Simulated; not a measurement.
Single-point calculation, with input and output: Ru

- system: Ru (P6/mmm, 3 atoms in the cell)
- method: DFT, LDA (PW92), plane waves (420 eV) with PAW, scalar-relativistic, no spin polarisation

It belongs to a series of runs on one base structure; here: volume × 1.08. Figures and captions count atoms from 1; the log counts them from 0 in places.

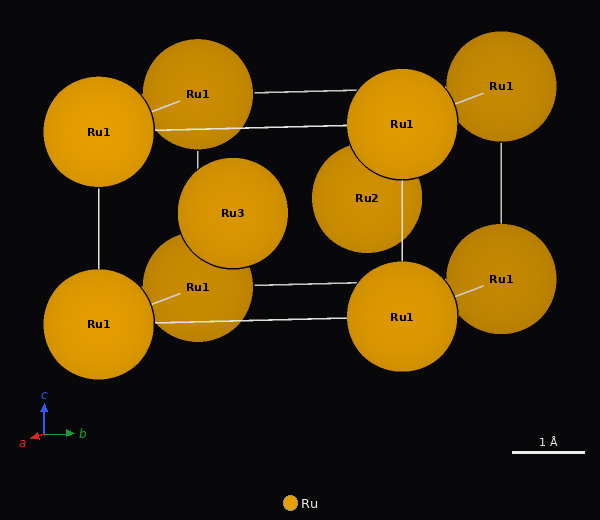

**Figure 1.** The input geometry (spheres-only view of the cell of the calculation, seen slightly off an axis; atoms are numbered from 1 in the order of the input).

Input file:
```yaml
crystal:
  lattice:
    - [4.3077948715, 0.0, 0.0]
    - [-2.1538974357, 3.730659793, 0.0]
    - [0.0, 0.0, 2.7027488244]
  atoms:
    - { symbol: Ru, position: [1.0, 1.0, 0.0] }
    - { symbol: Ru, position: [0.3333333333, 0.6666666667, 0.5] }
    - { symbol: Ru, position: [0.6666666667, 0.3333333333, 0.5] }
hamiltonian:
  xc: lda
  pseudopotentials:
    kind: paw
    paw:
      Ru: "pseudopotentials/Ru.paw"
basis:
  ecutwfc: 420
  fft_grid_basis: typed
kpoints:
  mp_grid: { grid: [10, 10, 13], shift: [0, 0, 0] }
magnetization:
  spin_polarized: false
scf:
  occupations: { method: fermi_dirac, width: 0.1 }
  lower_state_search: "off"
output:
  stress: true
```

Hardware: 2 threads of an Arm (aarch64) CPU, shared host.

Output:
```
Warning: [file] the record states the generating functional pbe (its physics header spells it `PBE`), which answers neither for hamiltonian.xc's functional nor for the lda family's — results may be inconsistent (PPs are generated against a specific XC)
Engine: dft, aarch64-unknown-linux-gnu
Pseudopotentials: kind: paw
Pseudopotential: Ru, paw, valence charge 16, recommended cutoff 420 eV (normal), [file]
Functional definition: SPW92
  exchange = slater_x
  correlation = pw_c
Crystal: 3 atoms, lattice volume = 43.436 Å³
Basis set: ecut = 420 eV, 867 PW (Γ)
Bands: 29, of which v1, the nominal top of the filled ones, is band 24 counted from 1 (23 counted from 0)
Symmetry: 24 space group operations
Space group: P6/mmm (ITA 191), of the structure as read, at distance tolerance 3.5e-5 Å
k-points: 98 of 1300
Non-local potential: Ru, projectors of the file, l = 0: 3, l = 1: 2, l = 2: 2, l = 3: 1
PAW form: soft (Blöchl's): semilocal exchange-correlation on the pseudo side does not see the compensation charge
PAW frozen core: Ru, regenerated for the run's functional, and the local potential with it (the file was generated under x = pbe(κ = 0.804, μ = 0.2195149727645171), c = pbe(β = 0.06672455060314922))
PAW one-centre angular grid: Ru, 590 points (default); XC on 64 Gauss nodes
Initial density: superposition of atomic densities (neutral atoms: chi_scale 0, normalization atom), corrected by the library's trained network
Initial wavefunctions: pseudopotential atomic-orbital guess
Functional: x = slater, c = lda
SCF iter   1: F=—  HF=-17273.852379 eV  |F-HF|=—  |Δ(HF+E_count)|=         —  Δρ=1.28e-2  dr2=4.61e-2  ethr=1.77e-3  ⟨swp⟩=4.9  Hψ=9944  notcnv=0
preconditioner: auto → none  [metal: Δε(μ)=0.023 eV  Ē_g=4.738 eV  σ=0.100 eV  W_gap=0.06  n_scr=8 (ndim 8)  ℏωp=27.6 eV  f_vac=0.000  D(μ)=3.51/eV (n_scr^D=44)  sad-step TF]
SCF iter   2: F=—  HF=-17273.848013 eV  |F-HF|=—  |Δ(HF+E_count)|=   4.37e-3  Δρ=6.80e-3  dr2=1.81e-2  ethr=9.60e-5  ⟨swp⟩=1.8  Hψ=4230  notcnv=0
SCF iter   3: F=—  HF=-17273.845728 eV  |F-HF|=—  |Δ(HF+E_count)|=   2.28e-3  Δρ=7.22e-4  dr2=2.60e-4  ethr=3.78e-5  ⟨swp⟩=2.1  Hψ=3662  notcnv=0
SCF iter   4: F=—  HF=-17273.845711 eV  |F-HF|=—  |Δ(HF+E_count)|=   1.70e-5  Δρ=1.89e-4  dr2=1.74e-5  ethr=5.42e-7  ⟨swp⟩=2.1  Hψ=5094  notcnv=0
SCF iter   5: F=—  HF=-17273.845708 eV  |F-HF|=—  |Δ(HF+E_count)|=   2.51e-6  Δρ=3.57e-5  dr2=2.01e-7  ethr=3.62e-8  ⟨swp⟩=2.6  Hψ=4898  notcnv=0
SCF iter   6: F=-17273.845708 eV  HF=-17273.845708 eV  |F-HF|=1.48e-9  |Δ(HF+E_count)|=   4.64e-8  Δρ=6.05e-6  dr2=4.25e-9  ethr=2.08e-10  ⟨swp⟩=4.0  Hψ=10420  notcnv=0
SCF 1 converged in 6 iterations: F = -17273.845708 eV  dr2 = 4.25e-9
  greatest PAW one-centre occupation: 0.999 electrons in one spin orbital (limit 2), on the Ru atom at site 2 (counted from 0), in its partial waves of l = 0
```

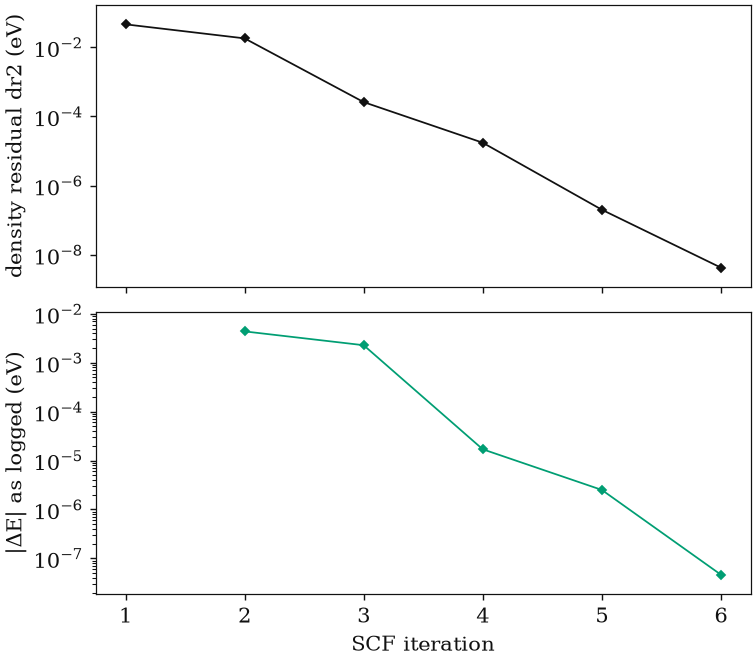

**Figure 2.** Convergence of the self-consistent field: density residual dr2 and size of the energy change against the SCF iteration. The residual falls at every step.

```
SCF converged after 6 iterations
Free energy (F): -17273.845708 eV
Harris-Foulkes:  -17273.845708 eV  (|F-HF|=1.48e-9)
Internal energy: -17273.724393 eV  (E = F + TS)
E sigma→0 (E₀):  -17273.785051 eV
Entropy (-TS):   -0.121315 eV (-40.438 meV/atom)
Fermi energy:    21.580221 eV
--- Per-component energies (eV) ---
  E_band       = -248.220254
  E_kinetic    = 1537.227953
  E_local      = -4014.842720  (includes V_loc(G=0)·N_el)
  E_nonlocal   = 1045.813587
  E_hartree    = 1285.359656
  E_xc         = -565.783186
  E_vxc        = -712.998528  (∫ρ·V_xc dr)
  E_paw        = -10023.880828  (= ΣΔE_a)
  E_vpaw       = -674.138789  (= ΣTr[D̂ρ^β])
  E_aug_tail   = -0.000629  (compensation charges beyond the density's cutoff)
  E_ewald      = -6539.333281
  E_core_change = 1.715055  (= ΣΔE_core)
  E_smearing   = -0.121315  (= −TS)
  E_closure    = -0.000000  (closes the sum)
  Σ components = -17273.845708   (vs F -17273.845708, Δ=0.00e0)
--- Stress (GPa, compression-positive) ---
      -23.128818       0.000000       0.000000
       -0.000000     -23.128818       0.000000
        0.000000       0.000000     -19.907694
  P = ⅓ Tr σ = -22.0551 GPa (-220.551 kbar)
```

Results in brief:

- outcome: converged
- space group (tolerance 0.01 Å): P6/mmm (191)
- electrons treated: 48
- free energy: −17273.8457 eV
- Fermi energy: 21.580 eV
- pressure: −22.06 GPa
- wall time: 3.2 s (CPU time 5.9 s)
- peak memory: 0.38 GiB

Notes:

The program warns: the PAW datasets were made with another functional. The cell is under a tension of 22 GPa at this level, so it is not at its volume of zero pressure.
